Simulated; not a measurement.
# CuRhO$_{2}$: geometry relaxation (part 1 of 3)

CuRhO$_{2}$ (R-3m, 4 atoms in the cell), computed with DFT, PBEsol, plane waves, PAW, no spin polarisation.

The structure was built on a prototype by a generator; it need not be a known phase. The geometry comes from this level: PBE.

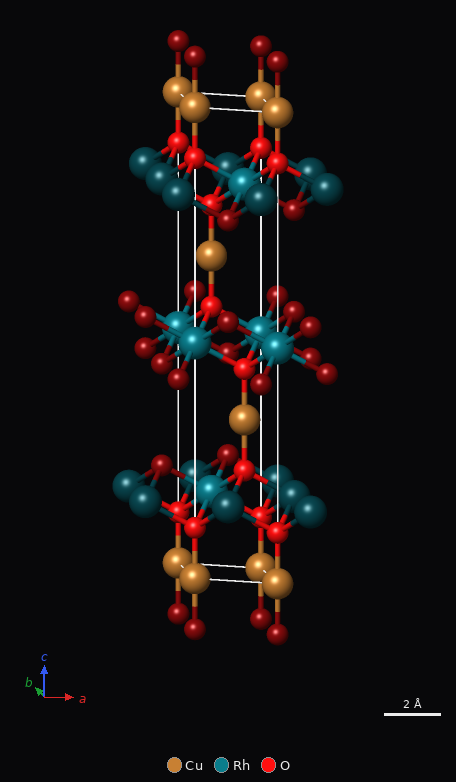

Fig. 1: The starting structure (ball-and-stick view of the cell 3 times as large as that of the calculation, set on its symmetry axes, seen slightly off an axis; neighbours outside the cell are drawn fainter). An atom can appear more than once, as a periodic image.

Input file:
```yaml
crystal:
  lattice:
    - [1.5613870586, 0.9014672386, 5.7045103147]
    - [-1.5613870586, 0.9014672386, 5.7045103147]
    - [0.0, -1.8029344772, 5.7045103147]
  atoms:
    - { symbol: Cu, position: [0.0, 0.0, 0.0] }
    - { symbol: Rh, position: [0.5, 0.5, 0.5] }
    - { symbol: O, position: [0.1078792712, 0.1078792712, 0.1078792712] }
    - { symbol: O, position: [0.8921207288, 0.8921207288, 0.8921207288] }
kpoints:
  mp_grid: { grid: [8, 8, 8] }
hamiltonian:
  xc: pbesol
scf:
  occupations: { method: fermi_dirac, width: 0.02 }
relax:
  f_tol: 0.005
  cell: {}
output:
  write_density: true
  write_potential: true
  elf: true
  volumetric_format: npy
```

Command:
```bash
dft run input.yaml --threads 2 --pin off --max-ram 2211MiB --backend cpu --events-out ev --progress --plain --runs-dir out
```

The program's output:
```
basis.fft_grid_basis auto: the FFT boxes are laid along the combinations [[1, -1, 0], [0, 1, 0], [0, -1, 1]] of the cell's own vectors, 3.123, 5.983 and 3.123 Å long. The dense box has 24×40×24 points. Along the cell's own vectors, as sized, it would have 40×40×40, 2.78 times as many. Of the 12 symmetry operations that the crystal satisfies within crystal.symmetry.tolerance (time reversal apart; of a slab, those that keep its plane) the dense box along the cell's own vectors carries 12, and the one as laid loses 8 of those. basis.fft_grid_basis: typed keeps the cell's own vectors: state it where this run's energies or levels are differenced outside the engine with another run's, or held beside a run that keeps those vectors. Those combinations have planes normal to reciprocal vector 3, as the cell's own vectors have. Each planar average written beside output.write_density, output.write_potential has a row for each plane of the box: 24. The volumetric files lie along those combinations, not along the cell's own vectors: a cube or XSF file states them, and fields.json those of NumPy files.
Engine: dft, aarch64-unknown-linux-gnu
Pseudopotentials: kind: paw
Pseudopotential: Cu, paw, valence charge 19, recommended cutoff 420 eV (normal), Cu.paw
Pseudopotential: Rh, paw, valence charge 17, recommended cutoff 420 eV (normal), Rh.paw
Pseudopotential: O, paw, valence charge 6, recommended cutoff 420 eV (normal), O.paw
Functional definition: PBEsol
  exchange = pbesol_x
  correlation = pbesol_c
Crystal: 4 atoms, lattice volume = 48.176 Å³
Basis set: ecut = 420 eV, 949 PW (Γ), FFT grids on a1−a2, a2, −a2+a3, exchange–correlation on 48×80×48 points (8 copies of the dense FFT grid, shifted against one another)
Bands: 29, of which v1, the nominal top of the filled ones, is band 24 counted from 1 (23 counted from 0)
Symmetry: 12 space group operations
Space group: R-3m (ITA 166), of the structure as read, at distance tolerance 3.6e-5 Å
k-points: 65 of 512
Non-local potential: Cu, projectors of the file, l = 0: 3, l = 1: 2, l = 2: 3, l = 3: 1
Non-local potential: Rh, projectors of the file, l = 0: 3, l = 1: 2, l = 2: 2, l = 3: 1
Non-local potential: O, projectors of the file, l = 0: 2, l = 1: 2, l = 2: 1
PAW form: soft (Blöchl's): semilocal exchange-correlation on the pseudo side does not see the compensation charge
PAW frozen core: Cu, regenerated for the run's functional, and the local potential with it (the file was generated under x = pbe(κ = 0.804, μ = 0.2195149727645171), c = pbe(β = 0.06672455060314922))
PAW frozen core: Rh, regenerated for the run's functional, and the local potential with it (the file was generated under x = pbe(κ = 0.804, μ = 0.2195149727645171), c = pbe(β = 0.06672455060314922))
PAW frozen core: O, regenerated for the run's functional, and the local potential with it (the file was generated under x = pbe(κ = 0.804, μ = 0.2195149727645171), c = pbe(β = 0.06672455060314922))
PAW one-centre angular grid: Cu, 590 points (default); XC on 64 Gauss nodes
PAW one-centre angular grid: Rh, 590 points (default); XC on 64 Gauss nodes
PAW one-centre angular grid: O, 110 points (default); XC on 64 Gauss nodes
Initial density: superposition of atomic densities (neutral atoms: chi_scale 0, normalization atom), corrected by the library's trained network
Initial wavefunctions: pseudopotential atomic-orbital guess
Functional: x = pbesol(κ = 0.804, μ = 0.12345679012345678), c = pbesol(β = 0.046)
SCF iter   1: F=—  HF=-14046.666632 eV  |F-HF|=—  |Δ(HF+E_count)|=         —  Δρ=1.72e-2  dr2=1.10e-1  ethr=1.77e-3  ⟨swp⟩=6.1  Hψ=7310  notcnv=0
preconditioner: auto → none  [insulator: Δε(μ)=0.715 eV  Ē_g=9.769 eV  σ=0.020 eV  W_gap=1.00  n_scr=16 (ndim 8)  ℏωp=30.3 eV  f_vac=0.035  D(μ)=0.00/eV (n_scr^D=0)  ε∞_Penn≈10.6]
SCF iter   2: F=—  HF=-14046.648510 eV  |F-HF|=—  |Δ(HF+E_count)|=   1.81e-2  Δρ=9.86e-3  dr2=4.23e-2  ethr=2.29e-4  ⟨swp⟩=2.0  Hψ=3711  notcnv=0  defer=59
SCF iter   3: F=—  HF=-14046.637935 eV  |F-HF|=—  |Δ(HF+E_count)|=   1.06e-2  Δρ=3.04e-3  dr2=3.96e-3  ethr=8.81e-5  ⟨swp⟩=2.0  Hψ=3099  notcnv=0  defer=59
SCF iter   4: F=—  HF=-14046.637427 eV  |F-HF|=—  |Δ(HF+E_count)|=   5.08e-4  Δρ=1.45e-3  dr2=6.67e-4  ethr=8.24e-6  ⟨swp⟩=2.2  Hψ=2941  notcnv=0  defer=59
SCF iter   5: F=—  HF=-14046.637406 eV  |F-HF|=—  |Δ(HF+E_count)|=   2.10e-5  Δρ=1.31e-3  dr2=4.34e-4  ethr=1.39e-6  ⟨swp⟩=2.2  Hψ=2968  notcnv=0  defer=59
SCF iter   6: F=—  HF=-14046.637349 eV  |F-HF|=—  |Δ(HF+E_count)|=   5.73e-5  Δρ=4.34e-4  dr2=2.80e-5  ethr=9.05e-7  ⟨swp⟩=2.0  Hψ=2245  notcnv=0  defer=59
SCF iter   7: F=—  HF=-14046.637314 eV  |F-HF|=—  |Δ(HF+E_count)|=   3.48e-5  Δρ=8.50e-5  dr2=1.45e-6  ethr=5.83e-8  ⟨swp⟩=2.5  Hψ=3376  notcnv=0  defer=59
SCF iter   8: F=-14046.637314 eV  HF=-14046.637314 eV  |F-HF|=1.15e-8  |Δ(HF+E_count)|=   2.32e-7  Δρ=1.15e-5  dr2=2.04e-8  ethr=2.08e-10  ⟨swp⟩=6.9  Hψ=12329  notcnv=0
SCF 1 converged in 8 iterations: F = -14046.637314 eV  dr2 = 2.04e-8
  greatest PAW one-centre occupation: 1.000 electrons in one spin orbital (limit 2), on the Cu atom at site 0 (counted from 0), in its partial waves of l = 0
relax step   1: F+E_penalty+E_count = -14046.63731401 eV  Δ(F+E_penalty+E_count) = +0.000e0 eV  max|allowed force component| = 1.117e-1 eV/Å  Δτ_max = 0.0000 Å  P = -7.921 GPa  Ω = 48.176 Å³  (8 SCF iters, dr2 threshold 1.00e-7 eV, accepted)
Crystal: 4 atoms, lattice volume = 46.505 Å³
Basis set: ecut = 420 eV, 895 PW (Γ), FFT grids on a1−a2, a2, −a2+a3, exchange–correlation on 48×80×48 points (8 copies of the dense FFT grid, shifted against one another)
Initial density: handed on by an earlier stage of this run
Initial wavefunctions: those handed on with the density
iter 1 solved again at ethr=3.26e-5 eV; its pass at ethr=3.10e-3 eV (dr2=1.57e-2 eV) is discarded
SCF iter   1: F=—  HF=-14046.695206 eV  |F-HF|=—  |Δ(HF+E_count)|=         —  Δρ=6.37e-3  dr2=1.57e-2  ethr=3.26e-5  ⟨swp⟩=1.8  Hψ=8936  notcnv=0
preconditioner: auto → none  [insulator: Δε(μ)=0.804 eV  Ē_g=10.067 eV  σ=0.020 eV  W_gap=1.00  n_scr=16 (ndim 8)  ℏωp=30.8 eV  f_vac=0.024  D(μ)=0.00/eV (n_scr^D=0)  ε∞_Penn≈10.4]
SCF iter   2: F=—  HF=-14046.697116 eV  |F-HF|=—  |Δ(HF+E_count)|=   1.91e-3  Δρ=6.75e-3  dr2=2.76e-2  ethr=3.26e-5  ⟨swp⟩=2.2  Hψ=3259  notcnv=0
SCF iter   3: F=—  HF=-14046.692245 eV  |F-HF|=—  |Δ(HF+E_count)|=   4.87e-3  Δρ=1.74e-3  dr2=5.35e-4  ethr=3.26e-5  ⟨swp⟩=2.0  Hψ=2826  notcnv=0  defer=29
SCF iter   4: F=—  HF=-14046.692312 eV  |F-HF|=—  |Δ(HF+E_count)|=   6.70e-5  Δρ=1.85e-3  dr2=8.62e-4  ethr=1.11e-6  ⟨swp⟩=2.2  Hψ=3792  notcnv=0  defer=40
SCF iter   5: F=—  HF=-14046.692214 eV  |F-HF|=—  |Δ(HF+E_count)|=   9.76e-5  Δρ=3.93e-4  dr2=2.19e-5  ethr=1.11e-6  ⟨swp⟩=2.0  Hψ=2369  notcnv=0  defer=40
SCF iter   6: F=—  HF=-14046.692181 eV  |F-HF|=—  |Δ(HF+E_count)|=   3.35e-5  Δρ=1.34e-4  dr2=2.62e-6  ethr=4.55e-8  ⟨swp⟩=2.3  Hψ=2635  notcnv=0  defer=40
SCF iter   7: F=—  HF=-14046.692182 eV  |F-HF|=—  |Δ(HF+E_count)|=   9.86e-7  Δρ=4.13e-5  dr2=4.35e-7  ethr=5.45e-9  ⟨swp⟩=2.7  Hψ=3346  notcnv=0  defer=40
SCF iter   8: F=-14046.692182 eV  HF=-14046.692182 eV  |F-HF|=1.25e-8  |Δ(HF+E_count)|=   1.29e-8  Δρ=7.97e-6  dr2=1.52e-8  ethr=8.33e-10  ⟨swp⟩=7.5  Hψ=11198  notcnv=0
SCF 2 converged in 8 iterations: F = -14046.692182 eV  dr2 = 1.52e-8
relax step   2: F+E_penalty+E_count = -14046.69218186 eV  Δ(F+E_penalty+E_count) = -5.487e-2 eV  max|allowed force component| = 7.587e-2 eV/Å  Δτ_max = 0.0018 Å  P = -1.854 GPa  Ω = 46.505 Å³  energy of the carried Pulay correction = +6.532e-3 eV  (8 SCF iters, dr2 threshold 4.00e-7 eV, accepted)
Crystal: 4 atoms, lattice volume = 46.099 Å³
Basis set: ecut = 420 eV, 883 PW (Γ), FFT grids on a1−a2, a2, −a2+a3, exchange–correlation on 48×80×48 points (8 copies of the dense FFT grid, shifted against one another)
iter 1 solved again at ethr=2.54e-6 eV; its pass at ethr=3.10e-3 eV (dr2=1.22e-3 eV) is discarded
SCF iter   1: F=—  HF=-14046.697063 eV  |F-HF|=—  |Δ(HF+E_count)|=         —  Δρ=1.94e-3  dr2=1.25e-3  ethr=2.54e-6  ⟨swp⟩=2.0  Hψ=8695  notcnv=0
preconditioner: auto → none  [insulator: Δε(μ)=0.808 eV  Ē_g=10.142 eV  σ=0.020 eV  W_gap=1.00  n_scr=16 (ndim 8)  ℏωp=30.9 eV  f_vac=0.025  D(μ)=0.00/eV (n_scr^D=0)  ε∞_Penn≈10.3]
SCF iter   2: F=—  HF=-14046.697183 eV  |F-HF|=—  |Δ(HF+E_count)|=   1.20e-4  Δρ=1.96e-3  dr2=1.77e-3  ethr=2.54e-6  ⟨swp⟩=2.0  Hψ=3240  notcnv=0
SCF iter   3: F=—  HF=-14046.696817 eV  |F-HF|=—  |Δ(HF+E_count)|=   3.66e-4  Δρ=3.89e-4  dr2=2.03e-5  ethr=2.54e-6  ⟨swp⟩=2.0  Hψ=2823  notcnv=0
SCF iter   4: F=—  HF=-14046.696787 eV  |F-HF|=—  |Δ(HF+E_count)|=   3.08e-5  Δρ=9.65e-5  dr2=1.38e-6  ethr=4.23e-8  ⟨swp⟩=2.0  Hψ=2825  notcnv=0
SCF iter   5: F=—  HF=-14046.696788 eV  |F-HF|=—  |Δ(HF+E_count)|=   1.22e-6  Δρ=1.07e-4  dr2=4.99e-6  ethr=8.33e-10  ⟨swp⟩=8.6  Hψ=14569  notcnv=0
SCF iter   6: F=—  HF=-14046.696787 eV  |F-HF|=—  |Δ(HF+E_count)|=   6.68e-7  Δρ=4.23e-5  dr2=5.47e-7  ethr=2.88e-9  ⟨swp⟩=2.0  Hψ=3315  notcnv=0
SCF iter   7: F=-14046.696787 eV  HF=-14046.696787 eV  |F-HF|=2.45e-8  |Δ(HF+E_count)|=   5.63e-8  Δρ=1.14e-5  dr2=4.18e-8  ethr=8.33e-10  ⟨swp⟩=8.0  Hψ=11046  notcnv=0
SCF 3 converged in 7 iterations: F = -14046.696787 eV  dr2 = 4.18e-8
relax step   3: F+E_penalty+E_count = -14046.69678709 eV  Δ(F+E_penalty+E_count) = -4.605e-3 eV  max|allowed force component| = 7.254e-2 eV/Å  Δτ_max = 0.0007 Å  P = -0.050 GPa  Ω = 46.099 Å³  energy of the carried Pulay correction = +8.151e-3 eV  (7 SCF iters, dr2 threshold 4.00e-7 eV, accepted)
Crystal: 4 atoms, lattice volume = 46.097 Å³
iter 1 solved again at ethr=1.95e-7 eV; its pass at ethr=3.10e-3 eV (dr2=9.34e-5 eV) is discarded
SCF iter   1: F=—  HF=-14046.697263 eV  |F-HF|=—  |Δ(HF+E_count)|=         —  Δρ=6.49e-4  dr2=9.53e-5  ethr=1.95e-7  ⟨swp⟩=3.0  Hψ=8751  notcnv=0
preconditioner: auto → none  [insulator: Δε(μ)=0.804 eV  Ē_g=10.147 eV  σ=0.020 eV  W_gap=1.00  n_scr=16 (ndim 8)  ℏωp=30.9 eV  f_vac=0.026  D(μ)=0.00/eV (n_scr^D=0)  ε∞_Penn≈10.3]
SCF iter   2: F=—  HF=-14046.697269 eV  |F-HF|=—  |Δ(HF+E_count)|=   6.31e-6  Δρ=9.12e-4  dr2=3.08e-4  ethr=1.95e-7  ⟨swp⟩=2.0  Hψ=3440  notcnv=0
SCF iter   3: F=—  HF=-14046.697220 eV  |F-HF|=—  |Δ(HF+E_count)|=   4.92e-5  Δρ=3.15e-4  dr2=2.63e-5  ethr=1.95e-7  ⟨swp⟩=2.0  Hψ=3317  notcnv=0
SCF iter   4: F=—  HF=-14046.697218 eV  |F-HF|=—  |Δ(HF+E_count)|=   1.34e-6  Δρ=1.42e-4  dr2=6.69e-6  ethr=5.48e-8  ⟨swp⟩=2.6  Hψ=2610  notcnv=0
SCF iter   5: F=-14046.697217 eV  HF=-14046.697217 eV  |F-HF|=8.92e-9  |Δ(HF+E_count)|=   1.06e-6  Δρ=2.53e-5  dr2=7.14e-8  ethr=8.33e-10  ⟨swp⟩=6.8  Hψ=12796  notcnv=0
SCF 4 converged in 5 iterations: F = -14046.697217 eV  dr2 = 7.14e-8
relax step   4: F+E_penalty+E_count = -14046.69721744 eV  Δ(F+E_penalty+E_count) = -4.304e-4 eV  max|allowed force component| = 1.433e-2 eV/Å  Δτ_max = 0.0009 Å  P = +0.046 GPa  Ω = 46.097 Å³  energy of the carried Pulay correction = +8.161e-3 eV  (5 SCF iters, dr2 threshold 4.00e-7 eV, accepted)
Crystal: 4 atoms, lattice volume = 46.116 Å³
iter 1 solved again at ethr=1.58e-8 eV; its pass at ethr=3.10e-3 eV (dr2=7.58e-6 eV) is discarded
SCF iter   1: F=—  HF=-14046.697207 eV  |F-HF|=—  |Δ(HF+E_count)|=         —  Δρ=2.08e-4  dr2=7.93e-6  ethr=1.58e-8  ⟨swp⟩=3.0  Hψ=9531  notcnv=0
preconditioner: auto → none  [insulator: Δε(μ)=0.804 eV  Ē_g=10.146 eV  σ=0.020 eV  W_gap=1.00  n_scr=16 (ndim 8)  ℏωp=30.9 eV  f_vac=0.026  D(μ)=0.00/eV (n_scr^D=0)  ε∞_Penn≈10.3]
SCF iter   2: F=—  HF=-14046.697171 eV  |F-HF|=—  |Δ(HF+E_count)|=   3.50e-5  Δρ=2.23e-4  dr2=2.09e-5  ethr=1.58e-8  ⟨swp⟩=2.0  Hψ=2762  notcnv=0
SCF iter   3: F=—  HF=-14046.697169 eV  |F-HF|=—  |Δ(HF+E_count)|=   2.48e-6  Δρ=1.32e-4  dr2=4.72e-6  ethr=1.58e-8  ⟨swp⟩=2.1  Hψ=3113  notcnv=0
SCF iter   4: F=—  HF=-14046.697169 eV  |F-HF|=—  |Δ(HF+E_count)|=   4.48e-7  Δρ=3.96e-5  dr2=5.32e-7  ethr=9.83e-9  ⟨swp⟩=2.0  Hψ=2134  notcnv=0
SCF iter   5: F=-14046.697169 eV  HF=-14046.697169 eV  |F-HF|=1.51e-8  |Δ(HF+E_count)|=   3.69e-8  Δρ=1.29e-5  dr2=2.77e-8  ethr=8.16e-11  ⟨swp⟩=6.6  Hψ=11731  notcnv=0
SCF 5 converged in 5 iterations: F = -14046.697169 eV  dr2 = 2.77e-8
relax step   5: F+E_penalty+E_count = -14046.69716852 eV  Δ(F+E_penalty+E_count) = +4.892e-5 eV  max|allowed force component| = 1.392e-3 eV/Å  Δτ_max = 0.0000 Å  P = -0.001 GPa  Ω = 46.116 Å³  energy of the carried Pulay correction = +8.086e-3 eV  (5 SCF iters, dr2 threshold 3.92e-8 eV, accepted)
Crystal: 4 atoms, lattice volume = 46.117 Å³
iter 1 solved again at ethr=4.10e-10 eV; its pass at ethr=3.10e-3 eV (dr2=1.97e-7 eV) is discarded
SCF iter   1: F=—  HF=-14046.697202 eV  |F-HF|=—  |Δ(HF+E_count)|=         —  Δρ=4.04e-5  dr2=2.36e-7  ethr=4.10e-10  ⟨swp⟩=2.7  Hψ=8590  notcnv=0
SCF iter   2: F=—  HF=-14046.697164 eV  |F-HF|=—  |Δ(HF+E_count)|=   3.79e-5  Δρ=2.75e-5  dr2=2.86e-7  ethr=4.10e-10  ⟨swp⟩=2.0  Hψ=3315  notcnv=0
SCF iter   3: F=—  HF=-14046.697164 eV  |F-HF|=—  |Δ(HF+E_count)|=   1.71e-8  Δρ=2.00e-5  dr2=1.67e-7  ethr=4.10e-10  ⟨swp⟩=2.0  Hψ=2764  notcnv=0
SCF iter   4: F=—  HF=-14046.697164 eV  |F-HF|=—  |Δ(HF+E_count)|=   1.45e-8  Δρ=1.16e-5  dr2=4.02e-8  ethr=3.48e-10  ⟨swp⟩=2.0  Hψ=2180  notcnv=0
SCF iter   5: F=—  HF=-14046.697164 eV  |F-HF|=—  |Δ(HF+E_count)|=   6.36e-9  Δρ=4.24e-6  dr2=3.09e-9  ethr=8.37e-11  ⟨swp⟩=2.2  Hψ=2756  notcnv=0
SCF iter   6: F=—  HF=-14046.697164 eV  |F-HF|=—  |Δ(HF+E_count)|=  1.42e-10  Δρ=1.17e-6  dr2=2.24e-10  ethr=6.43e-12  ⟨swp⟩=2.3  Hψ=2540  notcnv=0
SCF iter   7: F=-14046.697164 eV  HF=-14046.697164 eV  |F-HF|=3.64e-12  |Δ(HF+E_count)|=  1.64e-11  Δρ=2.79e-7  dr2=1.31e-11  ethr=1.00e-12  ⟨swp⟩=4.9  Hψ=9141  notcnv=0
SCF 6 converged in 7 iterations: F = -14046.697164 eV  dr2 = 1.31e-11
relax step   6: F+E_penalty+E_count = -14046.69716380 eV  Δ(F+E_penalty+E_count) = +4.726e-6 eV  max|allowed force component| = 3.988e-4 eV/Å  Δτ_max = 0.0001 Å  P = +0.001 GPa  Ω = 46.117 Å³  energy of the carried Pulay correction = +8.081e-3 eV  (7 SCF iters, accepted)
Initial wavefunctions: pseudopotential atomic-orbital guess (no wavefunctions were taken with the density)
iter 1 solved again at ethr=1.04e-7 eV; its pass at ethr=3.10e-3 eV (dr2=4.98e-5 eV) is discarded
SCF iter   1: F=—  HF=-14046.690436 eV  |F-HF|=—  |Δ(HF+E_count)|=         —  Δρ=3.42e-4  dr2=7.89e-6  ethr=1.04e-7  ⟨swp⟩=3.0  Hψ=12319  notcnv=0
preconditioner: auto → none  [insulator: Δε(μ)=0.804 eV  Ē_g=10.146 eV  σ=0.020 eV  W_gap=1.00  n_scr=16 (ndim 8)  ℏωp=30.9 eV  f_vac=0.025  D(μ)=0.00/eV (n_scr^D=0)  ε∞_Penn≈10.3]
SCF iter   2: F=—  HF=-14046.690403 eV  |F-HF|=—  |Δ(HF+E_count)|=   3.28e-5  Δρ=1.89e-4  dr2=7.02e-6  ethr=1.64e-8  ⟨swp⟩=2.0  Hψ=2925  notcnv=0
SCF iter   3: F=—  HF=-14046.690404 eV  |F-HF|=—  |Δ(HF+E_count)|=   8.66e-7  Δρ=1.61e-4  dr2=6.51e-6  ethr=1.46e-8  ⟨swp⟩=2.0  Hψ=2791  notcnv=0
SCF iter   4: F=—  HF=-14046.690405 eV  |F-HF|=—  |Δ(HF+E_count)|=   1.41e-6  Δρ=5.22e-5  dr2=8.39e-7  ethr=1.36e-8  ⟨swp⟩=2.4  Hψ=2998  notcnv=0
SCF iter   5: F=—  HF=-14046.690405 eV  |F-HF|=—  |Δ(HF+E_count)|=   5.60e-7  Δρ=1.61e-5  dr2=7.00e-8  ethr=1.75e-9  ⟨swp⟩=2.0  Hψ=2348  notcnv=0
SCF iter   6: F=—  HF=-14046.690405 eV  |F-HF|=—  |Δ(HF+E_count)|=   4.52e-9  Δρ=7.31e-6  dr2=6.31e-9  ethr=1.46e-10  ⟨swp⟩=1.0  Hψ=1887  notcnv=0
SCF iter   7: F=—  HF=-14046.690405 eV  |F-HF|=—  |Δ(HF+E_count)|=   4.17e-9  Δρ=1.61e-6  dr2=3.10e-10  ethr=1.32e-11  ⟨swp⟩=2.0  Hψ=2280  notcnv=0
SCF iter   8: F=-14046.690405 eV  HF=-14046.690405 eV  |F-HF|=1.82e-12  |Δ(HF+E_count)|=  2.27e-10  Δρ=2.03e-7  dr2=7.38e-12  ethr=1.00e-12  ⟨swp⟩=4.0  Hψ=9792  notcnv=0
SCF 7 converged in 8 iterations: F = -14046.690405 eV  dr2 = 7.38e-12
relax step   7: F+E_penalty+E_count = -14046.69040487 eV  Δ(F+E_penalty+E_count) = +6.759e-3 eV  max|allowed force component| = 4.684e-4 eV/Å  Δτ_max = 0.0000 Å  P = -0.220 GPa  Ω = 46.117 Å³  stress off target by 2.20e-1 GPa  SCF on the basis re-selected at this cell (its energy is not comparable with the rows above)  (8 SCF iters)
basis re-selected at this cell: Δ(F+E_penalty+E_count) = +6.759e-3 eV, ΔP = -0.221 GPa vs the last step (what re-selecting the basis moved, of the pressure what is left beyond the Pulay correction that the steps carried, after the strain that the cell walked since its last selection, with what the two solves' SCF thresholds leave and, on support functions, any second-order correction that the steps lacked; it is no measure of the basis error at this ecutwfc). This SCF's stress stands 2.20e-1 GPa from its target on what of the cell is left free (relax.cell.stress_tol is 5.00e-2 GPa) and its largest allowed force component is 4.68e-4 eV/Å (relax.f_tol is 5.00e-3 eV/Å): not within both, so this SCF does not close the relaxation
Crystal: 4 atoms, lattice volume = 46.060 Å³
iter 1 solved again at ethr=3.23e-8 eV; its pass at ethr=3.10e-3 eV (dr2=1.55e-5 eV) is discarded
```

Run time: the PBEsol relaxation behind this (4 atoms in its input) needed 24 s (wall time) on 2 threads of Arm Neoverse V2, with a peak memory of 0.4 GiB. The host was shared, and the program was a development build.
